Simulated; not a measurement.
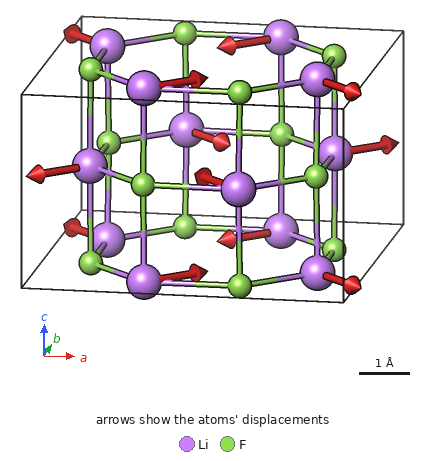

Lattice vibrations of a crystal of LiF (a generated structure), space group I4/mcm (No. 140), at the zone centre. The optical levels lie at 108, 222, 260, 263 (×2), 267, 285, 298 (×2), 325, 346 (×2), 353, 357, 377, 394 (×2), 423 (×2), 502, 511 cm⁻¹. One mode is drawn. The red arrows are the displacements of the atoms (eigenvector over the root of the mass), of arbitrary overall length and sign. The picture is a ball-and-stick view of the conventional cell (2 times the calculation's cell), seen slightly off an axis. Lengths and directions refer to the drawn axes.

Level of theory: DFT PBE, scalar-relativistic, plane waves, PAW. (plane-wave cutoff 420 eV; k-point mesh 8 × 8 × 8; occupations fixed; no spin polarisation)

Frequencies are those without the non-analytic (LO–TO) term.

Question: To which level does it belong?

Answer: The level at 325 cm⁻¹. This is the B₁g mode, optical level 8 of 16, counted from below, Raman-active by symmetry. The F atoms hardly move; atoms of one kind move against one another, with no net shift of their sublattice.

Run time: the PBE phonon run behind this took 23 min on one thread of Arm Neoverse V1, with a peak memory of 2.2 GiB. Launch command: `dft run input.yaml --threads 1 --pin off --max-ram 2560MiB --backend cpu --events-out ev --progress --plain --runs-dir out`. The host was shared, and the program was a development build.
